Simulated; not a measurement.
## Run report: CHF3, single-point calculation

- system: CHF3 (molecule in a box, 5 atoms in the cell)
- method: DFT PBE+D3(BJ), scalar-relativistic, plane waves, PAW, no spin polarisation

The structure derives from an entry of the Crystallography Open Database. It belongs to a series of runs on one base structure; here: the molecular layer at its places in the relaxed adsorbed structure. Figures and captions count atoms from 1; the log counts them from 0 in places.

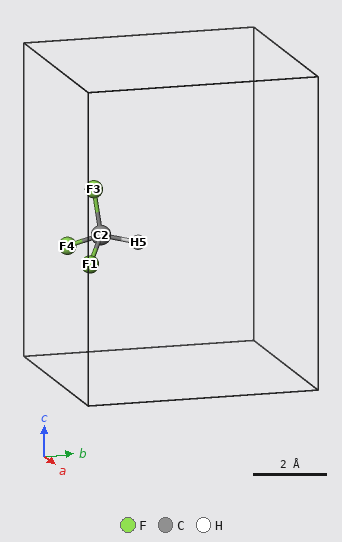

*The structure (ball-and-stick view of the cell of the calculation, with the vacuum cut short, seen slightly off an axis; atoms are numbered from 1 in the order of the input).*

Near neighbours in the crystal (not all of them lie inside the picture): F has 1 C at 1.33 to 1.38 Å; C has 3 F at 1.33 to 1.38 Å and 1 H at 1.10 Å; H has 1 C at 1.10 Å.

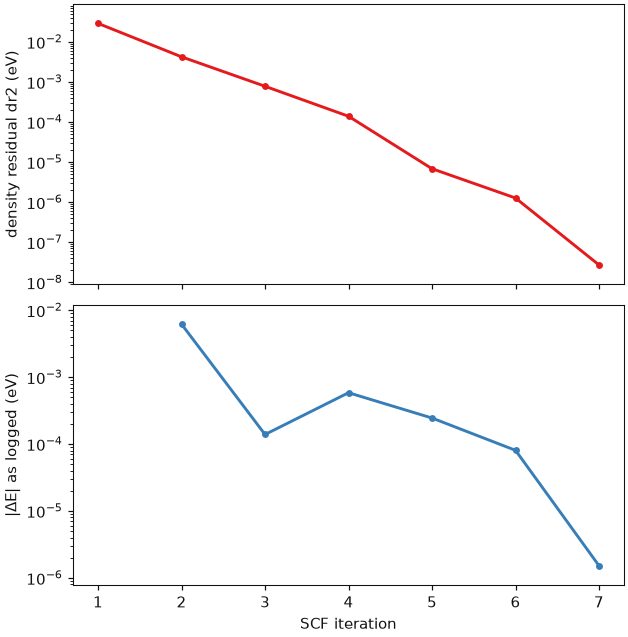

*Convergence of the self-consistent field: density residual dr2 and size of the energy change against the SCF iteration.*

The residual falls at every step.

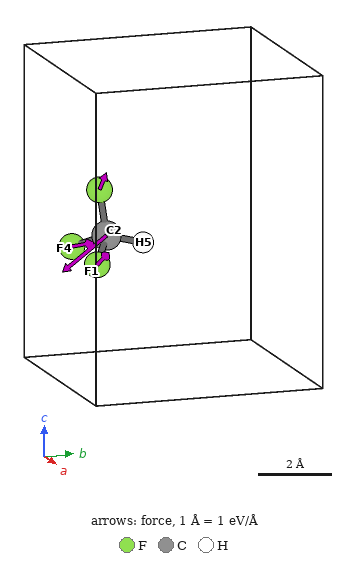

*Forces on the atoms as pink arrows (ball-and-stick view of the cell of the calculation, with the vacuum cut short, seen slightly off an axis; atoms are numbered from 1 in the order of the input); the smallest are left out.*

The largest act on C2 (1.62 eV/Å); F1 (0.76 eV/Å); F4 (0.74 eV/Å); F3 (0.53 eV/Å). The geometry is not a stationary point of this energy.

The input and output of the run follow.

## Input
```yaml
crystal:
  lattice:
    - [6.1524673081, 0.0, 0.0]
    - [0.0, 6.5876575763, 0.0]
    - [0.0, 0.0, 26.1281837728]
  atoms:
    - { symbol: F, position: [0.9320852342, 0.0270209253, 0.5700582753] }
    - { symbol: C, position: [0.7537492305, 0.1244490889, 0.5904607285] }
    - { symbol: F, position: [0.7557305114, 0.0928586518, 0.6406522639] }
    - { symbol: F, position: [0.5730212568, 0.0289413626, 0.5708555348] }
    - { symbol: H, position: [0.7546083543, 0.2855079499, 0.5799601215] }
basis:
  ecutwfc: 420
kpoints:
  mp_grid: { grid: [3, 3, 1] }
hamiltonian:
  xc: pbe
  dispersion: d3bj
scf:
  occupations: { method: gaussian, width: 0.05 }
output:
  forces: true
  eigenvalues: true
  write_density: true
  volumetric_format: npy
efield:
  axis: 3
  dipole_correction: true
  ramp_width: 0.04
```

Launch command:
```bash
dft run input.yaml --threads 4 --pin off --max-ram 10240MiB --backend cpu --events-out ev --progress --plain --runs-dir out
```

## Log
```
Engine: dft, aarch64-unknown-linux-gnu
Pseudopotentials: kind: paw
Pseudopotential: F, paw, valence charge 7, recommended cutoff 420 eV (normal), F.paw
Pseudopotential: C, paw, valence charge 4, recommended cutoff 420 eV (normal), C.paw
Pseudopotential: H, paw, valence charge 1, recommended cutoff 420 eV (normal), H.paw
Functional definition: PBE
  parameter kappa = 0.804
  parameter beta = 0.06672455060314922
  exchange = pbe_x(kappa = kappa, mu = beta*pi^2/3)
  correlation = pbe_c(beta = beta)
Crystal: 5 atoms, lattice volume = 1058.984 Å³
Basis set: ecut = 420 eV, 20645 PW (Γ), exchange–correlation on 90×90×360 points (8 copies of the dense FFT grid, shifted against one another)
Bands: 18, of which v1, the nominal top of the filled ones, is band 13 counted from 1 (12 counted from 0)
Symmetry: 1 space group operations
Space group: P1 (ITA 1), of the structure as read, at distance tolerance 1.0e-4 Å
k-points: 5 of 9 (time reversal used)
Non-local potential: F, projectors of the file, l = 0: 2, l = 1: 2, l = 2: 1
Non-local potential: C, projectors of the file, l = 0: 2, l = 1: 2, l = 2: 1
Non-local potential: H, projectors of the file, l = 0: 2, l = 1: 1
PAW form: soft (Blöchl's): semilocal exchange-correlation on the pseudo side does not see the compensation charge
PAW one-centre angular grid: F, 110 points (default); XC on 64 Gauss nodes
PAW one-centre angular grid: C, 110 points (default); XC on 64 Gauss nodes
PAW one-centre angular grid: H, 110 points (default); XC on 64 Gauss nodes
Initial density: superposition of atomic densities (neutral atoms: chi_scale 0, normalization atom), corrected by the library's trained network
Initial wavefunctions: pseudopotential atomic-orbital guess
Functional: x = pbe(κ = 0.804, μ = 0.2195149727645171), c = pbe(β = 0.06672455060314922)
SCF iter   1: F=—  HF=-2690.819597 eV  |F-HF|=—  |Δ(HF+E_count)|=         —  Δρ=1.55e-3  dr2=2.88e-2  ethr=1.77e-3  p=-0.004 e·Å  D=-6.27e-4 V/Å  ΔV_dip=0.02 eV  dr2_dipole=4.77e-5  V_vac-E_F(+/−)=5.60/5.58 eV  ⟨swp⟩=8.8  Hψ=637  notcnv=0
efield: sawtooth ramp at fractional position 0.0854 (placed from the atoms, in the widest stretch of the axis that holds none; the zero of the levels goes with the place), width 0.0400; the density the first Hamiltonian is built on has a dipole p = -0.004 e·Å; the dipole correction subtracts the counter field D = -6.27e-4 V/Å, which shifts the + side's vacuum level by +0.02 eV against the − side's; the planar-averaged density in the ramp window peaks in size at 5.8e-7 e/Å³
preconditioner: auto → Resta (q_TF=auto, 1.471 Å⁻¹)  ε∞=1.2  [insulator: Δε(μ)=8.793 eV  Ē_g=12.873 eV  σ=0.050 eV  W_gap=1.00  n_scr=60 (ndim 8)  ℏωp=5.1 eV  f_vac=0.900  D(μ)=0.00/eV (n_scr^D=0)  ε∞_Penn≈1.2  vacuum switching on, ρ_ref=1.2e-2 e/Å³]
SCF iter   2: F=—  HF=-2690.813402 eV  |F-HF|=—  |Δ(HF+E_count)|=   6.19e-3  Δρ=8.66e-4  dr2=4.22e-3  ethr=1.11e-4  p=-0.015 e·Å  D=-2.57e-3 V/Å  ΔV_dip=0.07 eV  dr2_dipole=1.23e-5  V_vac-E_F(+/−)=5.48/5.42 eV  ⟨swp⟩=2.6  Hψ=202  notcnv=0  defer=5
SCF iter   3: F=—  HF=-2690.813541 eV  |F-HF|=—  |Δ(HF+E_count)|=   1.39e-4  Δρ=2.77e-4  dr2=7.78e-4  ethr=1.62e-5  p=-0.020 e·Å  D=-3.49e-3 V/Å  ΔV_dip=0.09 eV  dr2_dipole=1.25e-6  V_vac-E_F(+/−)=5.47/5.38 eV  ⟨swp⟩=2.0  Hψ=149  notcnv=0  defer=5
SCF iter   4: F=—  HF=-2690.814126 eV  |F-HF|=—  |Δ(HF+E_count)|=   5.85e-4  Δρ=9.95e-5  dr2=1.39e-4  ethr=2.99e-6  p=-0.022 e·Å  D=-3.84e-3 V/Å  ΔV_dip=0.10 eV  dr2_dipole=6.60e-7  V_vac-E_F(+/−)=5.45/5.35 eV  ⟨swp⟩=2.0  Hψ=154  notcnv=0  defer=5
SCF iter   5: F=—  HF=-2690.814371 eV  |F-HF|=—  |Δ(HF+E_count)|=   2.45e-4  Δρ=2.39e-5  dr2=6.83e-6  ethr=5.35e-7  p=-0.024 e·Å  D=-4.13e-3 V/Å  ΔV_dip=0.11 eV  dr2_dipole=8.34e-9  V_vac-E_F(+/−)=5.43/5.33 eV  ⟨swp⟩=2.0  Hψ=152  notcnv=0  defer=5
SCF iter   6: F=—  HF=-2690.814290 eV  |F-HF|=—  |Δ(HF+E_count)|=   8.06e-5  Δρ=1.36e-5  dr2=1.27e-6  ethr=2.63e-8  p=-0.024 e·Å  D=-4.18e-3 V/Å  ΔV_dip=0.11 eV  dr2_dipole=8.02e-9  V_vac-E_F(+/−)=5.43/5.32 eV  ⟨swp⟩=2.0  Hψ=152  notcnv=0  defer=5
SCF iter   7: F=-2690.814292 eV  HF=-2690.814292 eV  |F-HF|=6.07e-8  |Δ(HF+E_count)|=   1.52e-6  Δρ=2.38e-6  dr2=2.72e-8  ethr=3.85e-10  p=-0.025 e·Å  D=-4.20e-3 V/Å  ΔV_dip=0.11 eV  dr2_dipole=4.11e-12  V_vac-E_F(+/−)=5.42/5.31 eV  ⟨swp⟩=14.4  Hψ=639  notcnv=0
SCF 1 converged in 7 iterations: F = -2690.814292 eV  dr2 = 2.72e-8
  greatest PAW one-centre occupation: 0.934 electrons in one spin orbital (limit 2), on the F atom at site 2 (counted from 0), in its partial waves of l = 0
SCF converged after 7 iterations
Free energy (F): -2690.814292 eV
Harris-Foulkes:  -2690.814292 eV  (|F-HF|=6.07e-8)
Internal energy: -2690.814292 eV  (E = F + TS)
E sigma→0 (E₀):  -2690.814292 eV
Fermi energy:    -4.979538 eV
Dipole field:    D = -0.004197 V/Å  (p = -0.024564 e·Å, saw-weighted, corrected)
Work function:   Φ+ = 5.4241 eV   Φ− = 5.3144 eV
Levels:          The Fermi level and band energies are counted from a zero that moves with the ramp; work functions are not
--- Per-component energies (eV) ---
  E_band       = -429.907628
  E_kinetic    = 717.785071
  E_local      = -9250.629796  (includes V_loc(G=0)·N_el)
  E_nonlocal   = 247.480468
  E_hartree    = 4216.701490
  E_xc         = -292.895609
  E_vxc        = -373.347888  (∫ρ·V_xc dr)
  E_paw        = -700.530346  (= ΣΔE_a)
  E_vpaw       = -204.569298  (= ΣTr[D̂ρ^β])
  E_aug_tail   = 0.004750  (compensation charges beyond the density's cutoff)
  E_efield     = 0.000052  (sawtooth field / dipole correction)
  E_vefield    = -0.035701  (∫n·V_field dr)
  E_ewald      = 2371.319151
  E_disp       = -0.049522  (pairwise vdW)
  E_smearing   = -0.000000  (= −TS)
  E_closure    = 0.000000  (closes the sum)
  Σ components = -2690.814292   (vs F -2690.814292, Δ=0.00e0)
--- Forces (eV/Å), atoms counted from 1 ---
  atom   1  F     -0.51374694     0.52511493     0.20362161
  atom   2  C      0.02670137    -1.31070450    -0.94623694
  atom   3  F     -0.00084109     0.21038189     0.49091874
  atom   4  F      0.49489299     0.51106375     0.18761310
  atom   5  H     -0.00691863     0.06412396     0.06412086
  max |Σ_I F_I| component: 8.77e-5 eV/Å
--- Band table (eV; the first three rows and the last of 5) ---
  k-point 0: bands = ["-32.7583", "-30.6325", "-30.2357", "-17.6415", "-14.5894", "-14.3259", "-14.1825", "-10.9705", "-10.9046", "-10.0726", "-9.8698", "-9.3944", "-9.3624", "-0.6109", "0.1377", "0.4221", "0.8297", "0.9483"]
  k-point 1: bands = ["-32.7583", "-30.6325", "-30.2357", "-17.6419", "-14.5906", "-14.3260", "-14.1827", "-10.9706", "-10.9052", "-10.0728", "-9.8703", "-9.3945", "-9.3528", "-0.3588", "0.4773", "0.6231", "0.8278", "1.1734"]
  k-point 2: bands = ["-32.7580", "-30.6319", "-30.2372", "-17.6360", "-14.5875", "-14.3114", "-14.1936", "-10.9834", "-10.8941", "-10.0687", "-9.8949", "-9.4126", "-9.3580", "-0.2512", "0.5322", "0.6726", "0.8579", "1.2363"]
  k-point 4: bands = ["-32.7580", "-30.6319", "-30.2372", "-17.6364", "-14.5886", "-14.3115", "-14.1938", "-10.9834", "-10.8946", "-10.0688", "-9.8953", "-9.4126", "-9.3485", "-0.0013", "0.7140", "0.8609", "1.2110", "1.3978"]
```

## Results in brief

| quantity | value |
| --- | --- |
| outcome | converged |
| electrons treated | 26 |
| free energy | −2690.8143 eV |
| Fermi energy | −4.980 eV |
| gap on the k-point mesh | 8.74 eV |
| largest force (length of the vector) | 1.617 eV/Å |
| hardware | 4 threads of Arm Neoverse V1, 24 GiB of memory available, shared host |
| wall time | 4.1 s (CPU time 16 s) |
| peak memory | 1 GiB |
